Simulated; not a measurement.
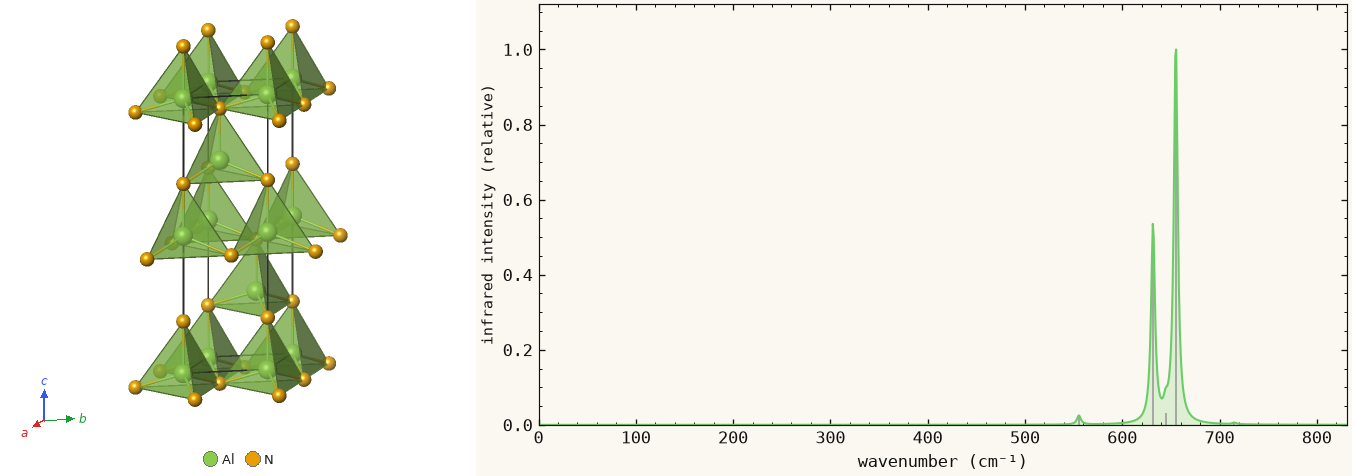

The plot gives the computed infrared spectrum of the zone-centre phonons for AlN, space group P6_3mc (No. 186) (cell built by us, not taken from a database). Lines are broadened by Lorentzians of 4.7 cm⁻¹ full width; the spectrum is scaled to its strongest line. These are zero-field (TO) frequencies; inactive modes don't show. The conventional cell is drawn beside the plot.

Starting cell:
```
Al N
1.0
     3.10332    0.00000    0.00000
    -1.55166    2.68755    0.00000
     0.00000    0.00000   10.04918
Al N
4 4
Direct
  0.00000 0.00000 0.99870
  0.33333 0.66667 0.24981
  0.00000 0.00000 0.49870
  0.66667 0.33333 0.74981
  0.00000 0.00000 0.18824
  0.33333 0.66667 0.43825
  0.00000 0.00000 0.68824
  0.66667 0.33333 0.93825
```

How it was computed, with an electronic-structure code: perturbation theory at the zone centre of a relaxed insulator, optical modes (intensities summed over a level), dielectric tensors and Born charges, a negative frequency is imaginary, spin-unpolarised plane waves. Level: PBEsol.

```
            setting   value
periodic directions       3
         potentials     PAW
        wave cutoff  420 eV
             k mesh   9×9×2
```

Question: Which are the strongest infrared lines?

Answer: The strongest infrared line is at 655.0 cm⁻¹, followed by 631.6 (52 % of it).

Note: response not fully shown to be converged on the k mesh.

Run time: the PBEsol phonon run behind this took 45 s (wall time) on 4 threads of Arm Neoverse V1, with a peak memory of 0.74 GiB. Command: `dft run input.yaml --threads 4 --pin off --max-ram 7372MiB --backend cpu --events-out ev --progress --plain --runs-dir out`. The host was shared, and the program was a development build.
